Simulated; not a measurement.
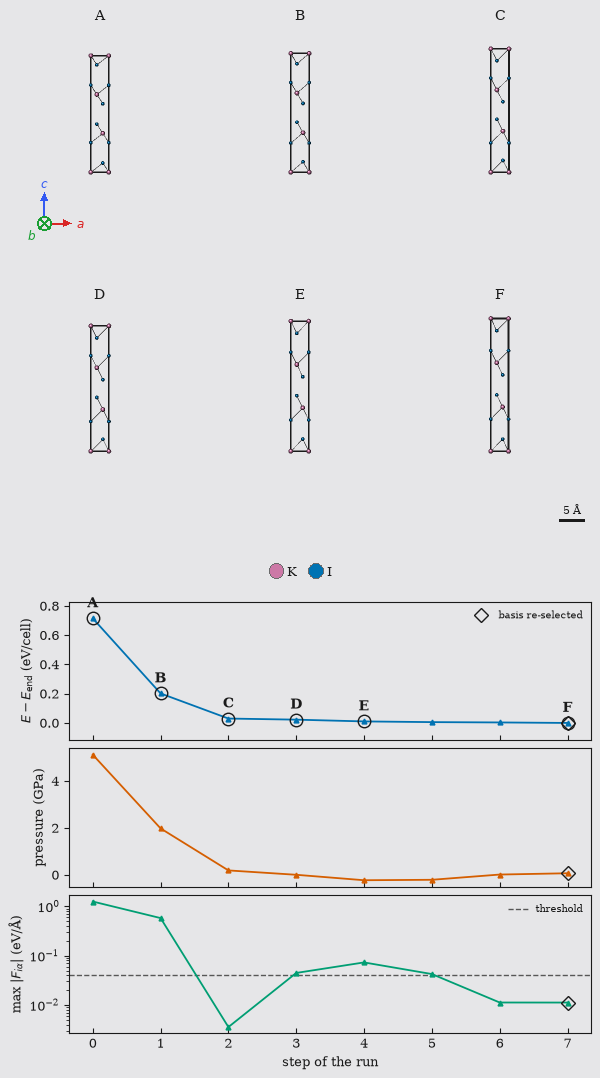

Frames of a relaxation of solid KI$_{2}$ (a generated structure, set up in R-3m) (coarse preliminary run), marked on the history of the run. Style: ball-and-stick. Shown: the conventional cell (3 times the calculation's cell), along the b axis. Lengths and directions refer to the drawn axes.

The calculation used DFT PBE, scalar-relativistic, plane waves, PAW. Settings: plane-wave cutoff 420 eV; k-point mesh 6 × 6 × 6; occupations gaussian; smearing width 0.1 eV; no spin polarisation; cell and atoms relaxed; force threshold 0.04 eV/Å; at most 70 steps.

### What happens along the run?

The largest moves relative to the cell, 0.33 Å, are those of I atoms. K stays in place. The drawn cell changes as follows: a = b 4.255 → 4.187 Å (−1.6 %), c 23.960 → 27.267 Å (+13.8 %); the volume changes by +10.2 %. Among the contacts that change: I–K 3.108 → 3.472 Å. Bond angles that change, for instance: I–K–I 86.4° → 74.2°, I–K–I 93.6° → 105.8°, K–I–K 86.4° → 74.2°. The space group stays R-3m (No. 166). Over 6 accepted moves (7 points after the start) the energy falls by 0.715 eV per cell of the calculation. The largest force component goes from 1.3 to 0.011 eV/Å. The pressure goes from 5.12 to 0.07 GPa. The SCF was repeated once at an unchanged geometry on a basis and grid sized afresh for the cell, which shifted the energy by 3.4 meV per cell of the calculation at most. Energy changes below include the shifts from bases selected anew. From step 0 to 1: I atoms move most (0.20 Å), volume +5.7 %, energy −0.514 eV per cell of the calculation. From step 1 to 2: I atoms move most (0.21 Å), volume +2.1 %, energy −0.172 eV per cell of the calculation. From step 2 to 3: volume +0.8 %, energy −7.6 meV per cell of the calculation. From step 3 to 4: I atoms move most (0.05 Å), volume +2.1 %, energy −12.0 meV per cell of the calculation. From step 4 to 7: I atoms move most (0.07 Å), volume −0.7 %, energy −10.5 meV per cell of the calculation.

Limits of the set-up: an odd number of electrons was run without spin polarisation, which fails if the electron would localise.

Run time: the PBE cell relaxation behind this (3 atoms in its input) took 52 s of wall time on one thread of Arm Neoverse V1, with a peak memory of 0.42 GiB. Launch command: `dft run input.yaml --threads 1 --pin off --max-ram 2560MiB --backend cpu --events-out ev --progress --plain --runs-dir out`. The host was shared with other jobs. The program was a development build.
